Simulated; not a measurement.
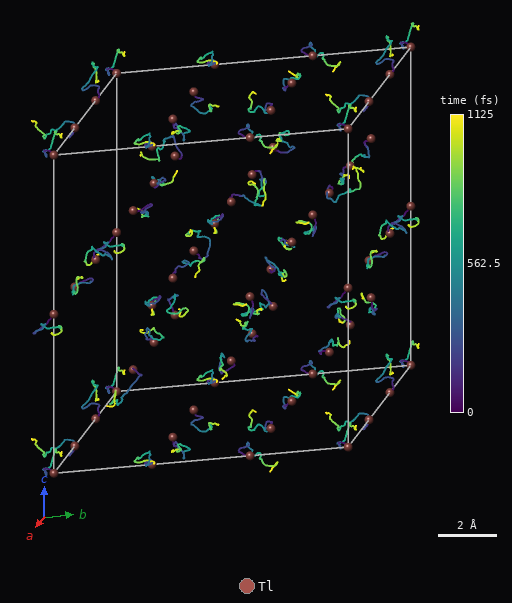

A Born-Oppenheimer molecular dynamics run of a 36-atom cell of Tl, 1.12 ps long. The cell was cut from the hcp crystal. Lines trace each atom's path, coloured by time; spheres stand at the starting positions. Seen slightly off an axis in the simulation cell.

Level of theory: DFT PBE, scalar-relativistic, plane waves, PAW. Set-up: plane-wave cutoff 420 eV; k-point mesh 1 × 1 × 1; Fermi-Dirac smearing 0.11 eV; volume 1.1 times that of the reference cell; Langevin thermostat (NVT); set temperature 1300 K; time step 4.5 fs; friction 0.02 per fs.

Question: How do the atoms move?

Answer: In the second half of the run the atoms are, in the root-mean-square, this far from where they began (common drift taken out): Tl 0.83 Å. The potential energy sinks well below that of the force-free first frame, so the starting arrangement isn't stable at these settings: the atoms shift into a lower-energy one. With so coarse a k-point mesh for this cell that can be an artefact of the sampling. The mean temperature in the second half is 1331 K (standard deviation 203 K). The potential energy in the second half lies on average 66.8 meV per atom below the first frame.

Limits of the set-up: the k-point mesh may be coarse for a cell with partly filled bands.

Run time: the PBE dynamics run behind this (36 atoms in its input) took 11 min of wall time on 4 threads of Intel Xeon 6975P-C (Granite Rapids), with a peak memory of 1.4 GiB. Command: `dft run input.yaml --threads 4 --pin off --max-ram 10240MiB --backend cpu --events-out ev --progress --plain --runs-dir out`. The host was shared with other jobs. The program was a development build.
